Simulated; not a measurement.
System TiS (space group P6_3/mmc, No. 194); source of the atomic positions: the geometry relaxed with DFT PBEsol, scalar-relativistic, plane waves, PAW; the starting structure was generated, so it need not be a known form of this composition.

```yaml
crystal:
  lattice:
    - [3.20824, 0.00000, 0.00000]
    - [-1.60412, 2.77842, 0.00000]
    - [0.00000, 0.00000, 6.40366]
  atoms:
    - { symbol: Ti, position: [0.00000, 0.00000, 0.00000] }
    - { symbol: Ti, position: [0.00000, 0.00000, 0.50000] }
    - { symbol: S, position: [0.33333, 0.66667, 0.25000] }
    - { symbol: S, position: [0.66667, 0.33333, 0.75000] }
```

Describe the stacking along c, with columns A (0, 0), B (1/3, 2/3), C (2/3, 1/3) of the hexagonal mesh.

Ti(A) – S(B) – Ti(A) – S(C) (four layers in 6.40 Å).

S layers alone: BC, the hexagonal close-packed type.

Ti: two octahedral sites, counted in one hexagonal cell.

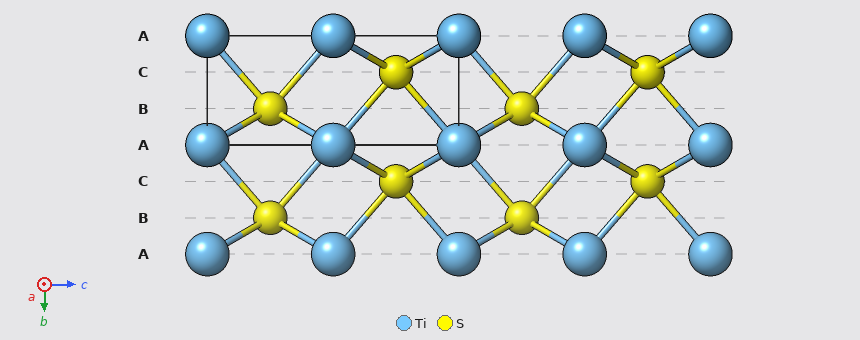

Projection along an edge of the hexagonal mesh, stacking direction c to the right. The dashed lines mark the three columns A (0, 0), B (1/3, 2/3) and C (2/3, 1/3). The sequence starts with the first layer at or above the cell's origin.

The PBEsol cell relaxation behind this (4 atoms in its input) took 77 s (wall time) on 4 threads (processor not recorded). The program was a development build.
